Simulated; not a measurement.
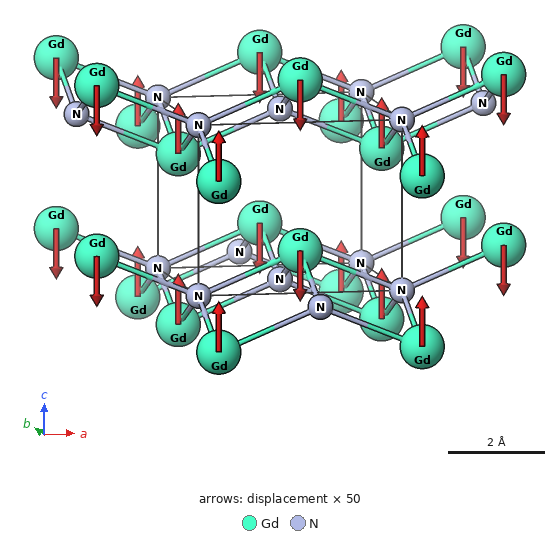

A relaxation of a crystal of GdN (built on the PbO type). The starting structure is drawn; red arrows show the displacements (the part carried along by the change of the cell is left out), magnified 50 times.

The picture is a ball-and-stick view of the cell of the calculation, seen slightly off an axis.

Case: volume × 1.020.

All numbers below come from DFT PBE, scalar-relativistic, plane waves, PAW.

Input file:
```yaml
crystal:
  lattice:
    - [4.3219527855, 0.0, 0.0]
    - [0.0, 4.3219527855, 0.0]
    - [0.0, 0.0, 3.5909123222]
  atoms:
    - { symbol: Gd, position: [0.5, 0.0, 0.2486793575], spin: 7.43 }
    - { symbol: Gd, position: [0.0, 0.5, 0.7513208202], spin: -7.43 }
    - { symbol: "N", position: [0.0, 0.0, -8.88e-08] }
    - { symbol: "N", position: [0.5, 0.5, -8.88e-08] }
basis:
  ecutwfc: 420
  ecutrho_ratio: 4
kpoints:
  mp_grid: { grid: [8, 8, 10] }
hamiltonian:
  xc: pbe
scf:
  occupations: { method: gaussian, width: 0.05 }
output:
  forces: true
  stress: true
  eigenvalues: true
  populations: true
magnetization:
  spin_polarized: true
relax:
  f_tol: 0.01
  max_steps: 40
  cell: { stress_tol: 0.1, fix: [volume] }
```

Run as
```bash
dft run input.yaml --threads 2 --pin off --max-ram 2662MiB --backend cpu --events-out ev --progress --plain --runs-dir out
```

Q: Atoms of which element are displaced furthest, and by how much?

A: Gadolinium: up to 0.022 Å, against 0.000 Å for nitrogen.

Q: What happened in the run?

A: The largest moves relative to the cell, 0.022 Å, are those of Gd1 and Gd2. Gd1 goes along −c. N stays in place. The drawn cell changes at constant volume: a = b 4.322 → 4.307 Å (−0.3 %), c 3.591 → 3.616 Å (+0.7 %). Some distances before and after: Gd1–Gd1 3.591 → 3.616 Å, Gd1–Gd2 3.540 → 3.515 Å, Gd1–Gd2 (another image) 3.549 → 3.569 Å, Gd1–N3 2.338 → 2.325 Å. The space group stays P4/nmm (No. 129). The energy falls by 6.2 meV per cell of the calculation in 2 accepted moves (4 points after the start). The largest force component goes from 0.21 to 0.00036 eV/Å. The pressure goes from −2.33 to −0.82 GPa. The line search rejected the trial step at point 1 of the run, counted from 0. At 1 point the geometry stayed and the basis and grid were re-selected for the new cell (energy shift of less than 0.05 meV per cell of the calculation at most each time).

The PBE fixed-volume relaxation behind this (4 atoms in its input) took 2.4 min of wall time on 2 threads of Arm Neoverse V2, with a peak memory of 0.62 GiB. The host was shared with other jobs. The program was a development build.
